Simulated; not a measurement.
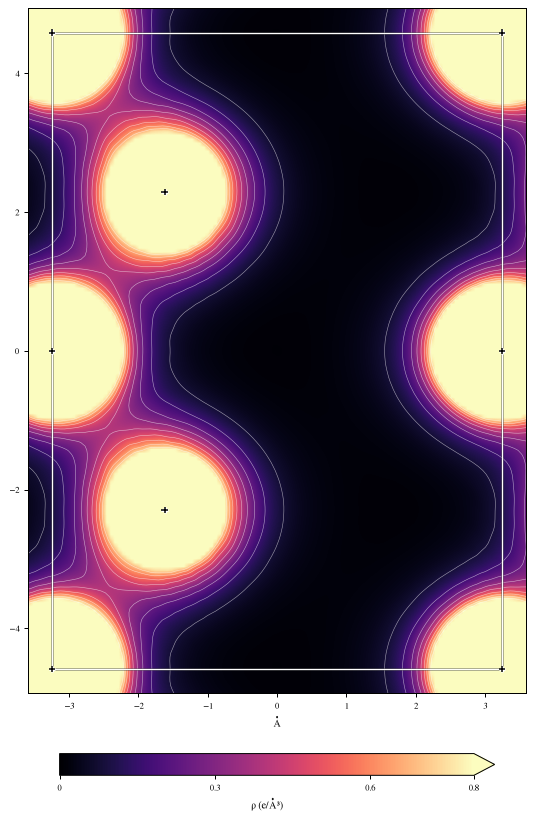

The valence electron density on a plane through atoms (crosses mark nuclei in the plane).

Computed with Kohn-Sham DFT of a periodic cell, r2SCANh, built-in PAW.

Candidates:
A. TePt, a = 6.49 Å, b = 6.49 Å, c = 6.49 Å, α = 90.00°, β = 90.00°, γ = 90.00°. Space group F-43m; a generated structure, not necessarily the stable one; built by placing these elements on a known structure type; computed pressure about −13 GPa in this cell.
B. HfN, a = 2.83 Å, b = 2.83 Å, c = 2.83 Å, α = 90.00°, β = 90.00°, γ = 90.00°. Space group Pm-3m; a generated structure, not necessarily the stable one; computed pressure about −7 GPa in this cell.

> Which candidate gave the map?

Candidate A: TePt on the (011) plane of the conventional cell, which holds Pt and Te. Te–Pt (2.81 Å): ρ at the midpoint is about 0.39 e/Å³.

Run times: of two timed runs behind this (r2SCANh single point), the shorter took 13 s of wall time and the longer 14 s, on 2 threads of AMD EPYC 7R13 (Zen 3) or Arm Neoverse V1, plus one NVIDIA H100 GPU for one of the runs. Shared hosts; development build.
